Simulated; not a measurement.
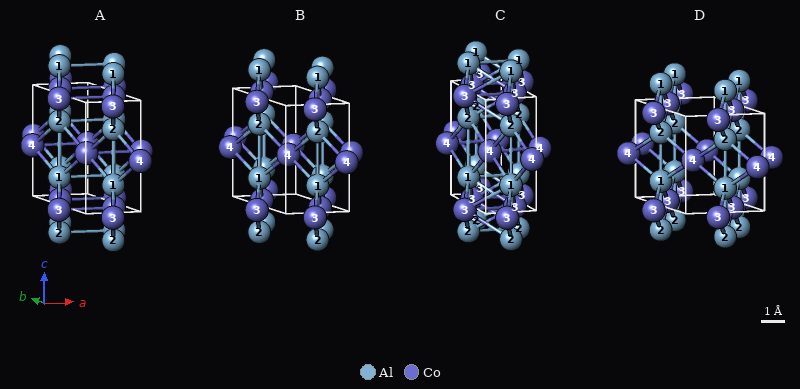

4 geometries from one relaxation of a crystal of AlCo (a generated structure, set up in Cccm) (coarse preliminary run), in shuffled order. A ball-and-stick model of the conventional cell (2 times the calculation's cell), seen slightly off an axis. Lengths and directions refer to the drawn axes.

All numbers below come from DFT PBE, scalar-relativistic, plane waves, PAW. (plane-wave cutoff 420 eV; k-point mesh 6 × 6 × 4; occupations gaussian; smearing width 0.1 eV; collinear spin; cell and atoms relaxed; force threshold 0.04 eV/Å; at most 70 steps)

Put them in the order of the run, from the start to the converged end.

D, B, A, C. They are steps 0, 4, 11, 21, at +964 meV per atom, +250 meV per atom, +65.8 meV per atom relative to the last. The largest moves relative to the cell, 0.060 Å, are those of Al1 and Al2. Al2 goes along +c. Co stays in place. The drawn cell changes as follows: a 3.743 → 2.616 Å (−30.1 %), b 7.173 → 8.020 Å (+11.8 %), c 4.424 → 5.170 Å (+16.9 %), γ 90.0° → 71.3°; the volume changes by −13.5 %. Among the contacts that change: Co3–Co3 3.743 → 2.616 Å, Al1–Al1 3.743 → 2.616 Å, Al1–Co3 3.510 → 2.621 Å, Al1–Al2 2.212 → 2.706 Å. Among the angles between lasting bonds that change: Co3–Al2–Co4 132.1° → 149.8°, Co4–Al2–Co4 122.7° → 109.1°, Al1–Co4–Al1 122.7° → 109.1°. Within 0.06 Å the space group is Cccm at the start and Pmmm at the end; at a tighter tolerance it can be lower. The energy falls by 964 meV per atom in 18 accepted moves (21 points after the start). Pressure: 15.28 GPa at the start and 0.13 GPa at the end. The line search rejected the trial step at point 16 of the run, counted from 0. The SCF was repeated twice at an unchanged geometry on a basis and grid sized afresh for the cell, which shifted the energy by 20.5 meV per atom at most. The program noted that the starting moments weren't kept. The run may lie on a higher electronic state than the lowest, so the end point isn't shown to be the ground-state structure. The run took 2.3 min on 4 threads of Arm Neoverse V2 (shared host), peak memory 0.75 GiB.
